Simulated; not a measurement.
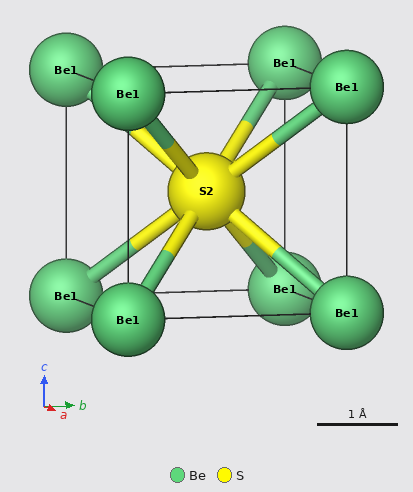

Fig. 1: The structure as given in the input (ball-and-stick view of the cell of the calculation, seen slightly off an axis; atoms are numbered from 1 in the order of the input).

**Two runs on BeS**

System: BeS (Pm-3m, 2 atoms in the cell).
Method of the first run: DFT PBEsol, scalar-relativistic, plane waves, PAW, no spin polarisation.

Text and figures count atoms from 1; the logs count them from 0 in places.

**The input, the first run**
```yaml
crystal:
  lattice:
    - [2.8618459519, 0.0, 0.0]
    - [0.0, 2.8618459519, 0.0]
    - [0.0, 0.0, 2.8618459519]
  atoms:
    - { symbol: Be, position: [0.0, 0.0, 0.0] }
    - { symbol: S, position: [0.5, 0.5, 0.5] }
basis:
  ecutwfc: 420
kpoints:
  mp_grid: { grid: [6, 6, 6] }
hamiltonian:
  xc: pbesol
scf:
  occupations: { method: gaussian, width: 0.05 }
output:
  forces: true
  stress: true
  eigenvalues: true
```

Command:
```bash
dft run input.yaml --threads 1 --pin off --max-ram 1228MiB --backend cpu --events-out ev --progress --plain --runs-dir out
```

Hardware: 1 thread of an x86-64 CPU, shared host.

**Output, shortened to warnings, some set-up lines, iterations and results (the first run)**
```
Basis set: ecut = 420 eV, 461 PW (Γ), exchange–correlation on 40×40×40 points (8 copies of the dense FFT grid, shifted against one another)
Symmetry: 48 space group operations
k-points: 20 of 216
Initial density: superposition of atomic densities (neutral atoms: chi_scale 0, normalization atom), corrected by the library's trained network
[...]
SCF iter   1: F=—  HF=-974.632446 eV  |F-HF|=—  |Δ(HF+E_count)|=         —  Δρ=1.02e-2  dr2=4.12e-2  ethr=1.77e-3  ⟨swp⟩=6.0  Hψ=1254  notcnv=0
SCF iter   2: F=—  HF=-974.622115 eV  |F-HF|=—  |Δ(HF+E_count)|=   1.03e-2  Δρ=5.58e-3  dr2=1.06e-2  ethr=5.15e-4  ⟨swp⟩=2.0  Hψ=393  notcnv=0  defer=3
SCF iter   3: F=—  HF=-974.619750 eV  |F-HF|=—  |Δ(HF+E_count)|=   2.37e-3  Δρ=1.49e-3  dr2=7.27e-4  ethr=1.33e-4  ⟨swp⟩=2.4  Hψ=253  notcnv=0  defer=3
SCF iter   4: F=—  HF=-974.619811 eV  |F-HF|=—  |Δ(HF+E_count)|=   6.15e-5  Δρ=1.56e-3  dr2=9.10e-4  ethr=9.09e-6  ⟨swp⟩=2.4  Hψ=225  notcnv=0  defer=3
SCF iter   5: F=—  HF=-974.619635 eV  |F-HF|=—  |Δ(HF+E_count)|=   1.76e-4  Δρ=1.61e-4  dr2=9.26e-6  ethr=9.09e-6  ⟨swp⟩=1.4  Hψ=171  notcnv=0  defer=3
SCF iter   6: F=—  HF=-974.619672 eV  |F-HF|=—  |Δ(HF+E_count)|=   3.73e-5  Δρ=7.27e-5  dr2=1.99e-6  ethr=1.16e-7  ⟨swp⟩=1.1  Hψ=163  notcnv=0  defer=3
SCF iter   7: F=-974.619672 eV  HF=-974.619672 eV  |F-HF|=1.45e-10  |Δ(HF+E_count)|=   3.45e-7  Δρ=1.19e-6  dr2=2.37e-10  ethr=1.25e-9  ⟨swp⟩=3.4  Hψ=596  notcnv=0
SCF 1 converged in 7 iterations: F = -974.619672 eV  dr2 = 2.37e-10
SCF converged after 7 iterations
Free energy (F): -974.619672 eV
Harris-Foulkes:  -974.619672 eV  (|F-HF|=1.45e-10)
Internal energy: -974.615443 eV  (E = F + TS)
E sigma→0 (E₀):  -974.617557 eV
Entropy (-TS):   -0.004229 eV (-2.115 meV/atom)
Fermi energy:    9.610530 eV
--- Per-component energies (eV) ---
  E_band       = 24.822726
  E_kinetic    = 126.512952
  E_local      = -66.718881  (includes V_loc(G=0)·N_el)
  E_nonlocal   = 33.283486
  E_hartree    = 23.200988
  E_xc         = -115.913320
  E_vxc        = -108.525384  (∫ρ·V_xc dr)
  E_paw        = -641.109409  (= ΣΔE_a)
  E_vpaw       = -6.131529  (= ΣTr[D̂ρ^β])
  E_aug_tail   = 0.000001  (compensation charges beyond the density's cutoff)
  E_ewald      = -333.942741
  E_core_change = 0.071481  (= ΣΔE_core)
  E_smearing   = -0.004229  (= −TS)
  E_closure    = -0.000000  (closes the sum)
  Σ components = -974.619672   (vs F -974.619672, Δ=0.00e0)
--- Forces (eV/Å), atoms counted from 1 ---
  atom   1  Be    -0.00000000     0.00000000     0.00000000
  atom   2  S      0.00000000    -0.00000000    -0.00000000
  max |Σ_I F_I| component: 8.55e-31 eV/Å
--- Stress (GPa, compression-positive) ---
        2.623920       0.000000       0.000000
        0.000000       2.623920       0.000000
        0.000000       0.000000       2.623920
  P = ⅓ Tr σ = 2.6239 GPa (26.239 kbar)
```

For the second run the input was changed thus:
```diff
-    - [2.8618459519, 0.0, 0.0]
-    - [0.0, 2.8618459519, 0.0]
-    - [0.0, 0.0, 2.8618459519]
+    - [2.7764774445, 0.0, 0.0]
+    - [0.0, 2.7764774445, 0.0]
+    - [0.0, 0.0, 2.7764774445]
```

How does the second run compare with the first run?

With the same functional and potentials, the second run lies 45.9 meV per atom higher. The pressure goes from 2.62 to 11.41 GPa. The volume per atom goes from 11.72 to 10.70 Å³. The cell is scaled evenly with the atoms at fixed fractional positions, so −ΔP/Δ ln V estimates the bulk modulus midway between the two volumes: about 97 GPa. The SCF takes 8 iterations against 7. The plane waves at Γ go from 461 to 437.

**Output, shortened to warnings, some set-up lines, iterations and results (the second run)**
```
Basis set: ecut = 420 eV, 437 PW (Γ), exchange–correlation on 40×40×40 points (8 copies of the dense FFT grid, shifted against one another)
Symmetry: 48 space group operations
k-points: 20 of 216
Initial density: superposition of atomic densities (neutral atoms: chi_scale 0, normalization atom), corrected by the library's trained network
[...]
SCF iter   1: F=—  HF=-974.562596 eV  |F-HF|=—  |Δ(HF+E_count)|=         —  Δρ=1.70e-2  dr2=9.89e-2  ethr=1.77e-3  ⟨swp⟩=5.2  Hψ=1238  notcnv=0
SCF iter   2: F=—  HF=-974.529963 eV  |F-HF|=—  |Δ(HF+E_count)|=   3.26e-2  Δρ=6.06e-3  dr2=1.02e-2  ethr=1.24e-3  ⟨swp⟩=2.0  Hψ=389  notcnv=0  defer=3
SCF iter   3: F=—  HF=-974.528231 eV  |F-HF|=—  |Δ(HF+E_count)|=   1.73e-3  Δρ=2.67e-3  dr2=2.27e-3  ethr=1.28e-4  ⟨swp⟩=2.5  Hψ=290  notcnv=0  defer=3
SCF iter   4: F=—  HF=-974.528142 eV  |F-HF|=—  |Δ(HF+E_count)|=   8.94e-5  Δρ=2.29e-3  dr2=1.65e-3  ethr=2.84e-5  ⟨swp⟩=2.4  Hψ=225  notcnv=0  defer=3
SCF iter   5: F=—  HF=-974.527980 eV  |F-HF|=—  |Δ(HF+E_count)|=   1.62e-4  Δρ=1.62e-3  dr2=8.36e-4  ethr=2.06e-5  ⟨swp⟩=1.0  Hψ=157  notcnv=0  defer=3
SCF iter   6: F=—  HF=-974.527831 eV  |F-HF|=—  |Δ(HF+E_count)|=   1.49e-4  Δρ=5.39e-4  dr2=9.35e-5  ethr=1.04e-5  ⟨swp⟩=1.0  Hψ=157  notcnv=0  defer=3
SCF iter   7: F=—  HF=-974.527800 eV  |F-HF|=—  |Δ(HF+E_count)|=   3.08e-5  Δρ=9.42e-5  dr2=2.83e-6  ethr=1.17e-6  ⟨swp⟩=1.2  Hψ=166  notcnv=0  defer=3
SCF iter   8: F=-974.527799 eV  HF=-974.527800 eV  |F-HF|=5.55e-8  |Δ(HF+E_count)|=   4.14e-7  Δρ=1.51e-5  dr2=7.22e-8  ethr=1.25e-9  ⟨swp⟩=3.6  Hψ=605  notcnv=0
SCF 1 converged in 8 iterations: F = -974.527799 eV  dr2 = 7.22e-8
SCF converged after 8 iterations
Free energy (F): -974.527799 eV
Harris-Foulkes:  -974.527800 eV  (|F-HF|=5.55e-8)
Internal energy: -974.523540 eV  (E = F + TS)
E sigma→0 (E₀):  -974.525670 eV
Entropy (-TS):   -0.004259 eV (-2.129 meV/atom)
Fermi energy:    10.890712 eV
--- Per-component energies (eV) ---
  E_band       = 31.923865
  E_kinetic    = 129.400745
  E_local      = -55.327131  (includes V_loc(G=0)·N_el)
  E_nonlocal   = 33.529896
  E_hartree    = 20.297541
  E_xc         = -117.067154
  E_vxc        = -110.024572  (∫ρ·V_xc dr)
  E_paw        = -641.218422  (= ΣΔE_a)
  E_vpaw       = -6.247990  (= ΣTr[D̂ρ^β])
  E_aug_tail   = 0.000001  (compensation charges beyond the density's cutoff)
  E_ewald      = -344.210497
  E_core_change = 0.071481  (= ΣΔE_core)
  E_smearing   = -0.004259  (= −TS)
  E_closure    = 0.000000  (closes the sum)
  Σ components = -974.527799   (vs F -974.527799, Δ=0.00e0)
--- Forces (eV/Å), atoms counted from 1 ---
  atom   1  Be    -0.00000000    -0.00000000    -0.00000000
  atom   2  S      0.00000000     0.00000000     0.00000000
  max |Σ_I F_I| component: 7.23e-31 eV/Å
--- Stress (GPa, compression-positive) ---
       11.412766       0.000000       0.000000
        0.000000      11.412766       0.000000
        0.000000       0.000000      11.412766
  P = ⅓ Tr σ = 11.4128 GPa (114.128 kbar)
```

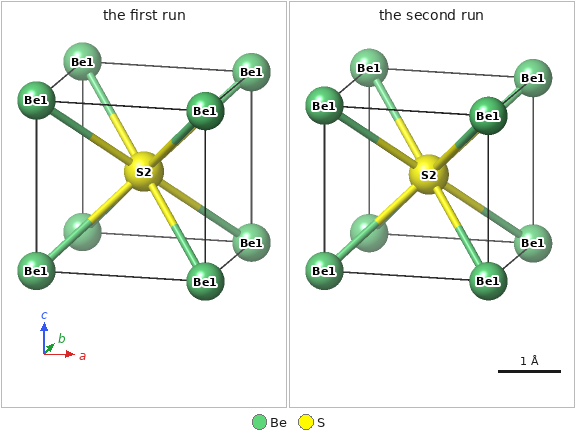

Fig. 2: The two input geometries at one scale (ball-and-stick view of the cell of the calculation, seen slightly off an axis). The atoms keep their places relative to the cell (all moves are under 0.005 Å). The volume changes by −8.7 %, with a = b = c 2.862 → 2.776 Å (−3.0 %). Among the contacts that change: Be1–S2 2.478 → 2.404 Å.

**The two runs side by side**

| quantity | the first run | the second run |
| --- | --- | --- |
| outcome | converged | converged |
| free energy per atom (eV) | −487.3098 | −487.2639 |
| energy per atom, smearing taken to zero (eV) | −487.3088 | −487.2628 |
| gap on the mesh (eV) | 0.00 | 0.00 |
| pressure (GPa) | 2.62 | 11.41 |
| volume per atom (Å³) | 11.72 | 10.70 |
| largest force (eV/Å) | 0.000 | 0.000 |
| SCF iterations | 7 | 8 |
| irreducible k-points | 20 | 20 |
| plane waves at Γ | 461 | 437 |

For the second run: The cell is under a pressure of 11.4 GPa at this level, so it is not at its volume of zero pressure.

Time and hardware: of two timed runs behind this (PBEsol single point; inputs of 2 atoms), the shorter needed 0.37 s of wall time and the longer 0.38 s, on one thread (processor not recorded). The program was a development build.
